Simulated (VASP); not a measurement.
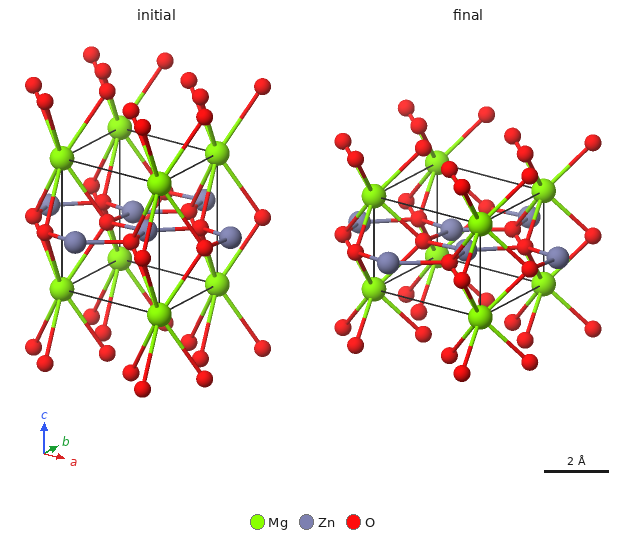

The structure of a crystal of MgZn$_{2}$O$_{3}$ (a generated structure, set up in P-62m) before (left) and after (right) a relaxation, at one scale.

A ball-and-stick model of the cell of the calculation, seen slightly off an axis.

The run lets cell and atoms move.

All numbers below come from VASP, Kohn-Sham DFT of a periodic cell, PBE, VASP PAW PBE potentials, recommended.

The input:
```
ALGO     = Fast           # electronic algorithm
EDIFF    = 1E-4           # SCF threshold, eV
EDIFFG   = -0.08          # ionic threshold
ENCUT    = 520            # plane-wave cutoff, eV
GGA      = PE             # functional
IBRION   = 2              # ionic algorithm
ISIF     = 3              # what is computed and relaxed
ISMEAR   = 0              # smearing method
LASPH    = T              # aspherical terms in the spheres
LCHARG   = F              # write CHGCAR
LREAL    = F              # projectors in reciprocal space
LWAVE    = F              # write WAVECAR
NELM     = 60             # most SCF steps
NSW      = 24             # ionic steps
PREC     = Normal         # precision mode
SIGMA    = 0.15           # smearing width, eV
```

Launched with:
```bash
cat potpaw_PBE.64/Mg/POTCAR potpaw_PBE.64/Zn/POTCAR potpaw_PBE.64/O/POTCAR > POTCAR
mpirun -np 1 vasp_std > vasp.out
```

What changed between the two?

The energy falls by 4.924 eV per cell of the calculation in 10 geometry steps. Largest force component: 2.7 eV/Å at the start, 0.042 eV/Å at the end. The pressure goes from 19.04 to −0.83 GPa. The atoms keep their places relative to the cell (all moves are under 0.005 Å). Cell: a = b 4.915 → 5.369 Å (+9.2 %), c 4.193 → 2.981 Å (−28.9 %). Volume −15.2 %. Some distances before and after: Mg–O 2.539 → 2.160 Å, O–Zn 1.750 → 1.913 Å. Among the angles between lasting bonds that change: O–Mg–O 111.3° → 87.3°, Mg–O–Mg 111.3° → 87.3°, O–Mg–O 58.5° → 77.6°. The space group stays P-62m (No. 189). The volume changes by over a tenth within one run on a fixed set of plane waves, so the end point should be relaxed again from the new cell. It ran on 1 thread of Intel(R) Xeon(R) Platinum 8488C (Sapphire Rapids) (shared host).

Timing: the PBE cell relaxation behind this (6 atoms in its input) needed 61 s on one MPI rank of Intel Xeon Platinum 8488C (Sapphire Rapids). The machine was shared with other jobs.
